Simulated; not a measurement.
## Electronic structure of BN (slab) in real space

The calculation's input:

```
crystal:
  lattice:
    - [2.5088397655, 0.0, 0.0]
    - [-1.2544198827, 2.1727189709, 0.0]
    - [0.0, 0.0, 17.5]
  atoms:
    - { symbol: B, position: [0.3333333333, 0.6666666667, 0.2571428571] }
    - { symbol: "N", position: [0.6666666667, 0.3333333333, 0.2571284759] }
    - { symbol: B, position: [0.3333333333, 0.8333333333, 0.4641446173] }
    - { symbol: "N", position: [0.6666666667, 0.5, 0.4641680184] }
basis:
  ecutwfc: 420
kpoints:
  mp_grid: { grid: [12, 12, 1] }
hamiltonian:
  xc: pbe
  dispersion: d3bj
scf:
  occupations: { method: gaussian, width: 0.05 }
output:
  forces: true
  eigenvalues: true
  write_density: true
  write_potential: true
  elf: true
  volumetric_format: npy
relax:
  adjacent_minimum: "off"
  f_tol: 0.003
  max_steps: 20
  constraints: [{ site: 0 }, { sites: [1, 2, 3], fix: xy }]
efield:
  axis: 3
  dipole_correction: true
  ramp_width: 0.04
```

Launched as:

```sh
dft run input.yaml --threads 1 --pin off --max-ram 3072MiB --backend cpu --events-out ev --progress --plain --runs-dir out
```

The fields are those of the relaxed geometry.

The calculation used an electronic-structure code, DFT PBE+D3(BJ), scalar-relativistic, plane waves, PAW.

The density is the valence pseudo-density of a PAW calculation; it isn't the true density close to the nuclei.

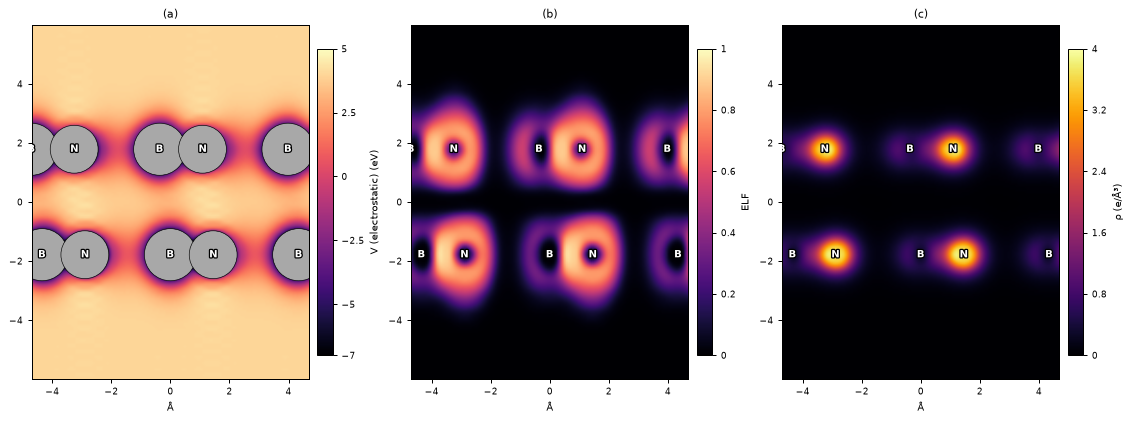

Figure 1. (a) electrostatic potential energy of an electron; (b) ELF; (c) valence pseudo-density on the (110) plane of the calculation cell, a cut from vacuum to vacuum. Grey discs cover the atomic cores in the potential map.

### What does the map show?

The section cuts through B and N sites. B–N (1.45 Å): ρ is about 1.8 e/Å³ halfway; the ELF peaks at about 0.95 between the atoms (a polar covalent bond). The density dies away to nearly zero in the vacuum. Outside the cores the potential energy rises away from the atoms and is highest in the vacuum; its zero is arbitrary.

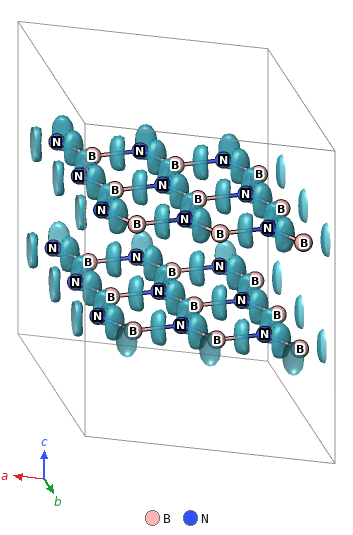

Figure 2. Isosurface of the ELF at 0.85 (cyan), seen at an oblique angle. Core shells and regions of very low density are left out. Sticks mark near contacts.

### What do the ELF domains correspond to?

The surface consists of six regions between bonded B–N atoms (shared pairs), counted in one cell of 4 atoms. Counts are for one cell; the picture repeats the cell along the surface.

### Does the calculation make it a metal, or give it a gap?

It is gapped, with a Kohn–Sham gap of 4.2 eV on the k-point mesh (the band edges may lie off the mesh, which would make the gap smaller).

Timing: the PBE+D3(BJ) relaxation behind this (4 atoms in its input) took 27 s of wall time on one thread of Arm Neoverse V2, with a peak memory of 0.41 GiB. The host was shared with other jobs. The program was a development build.
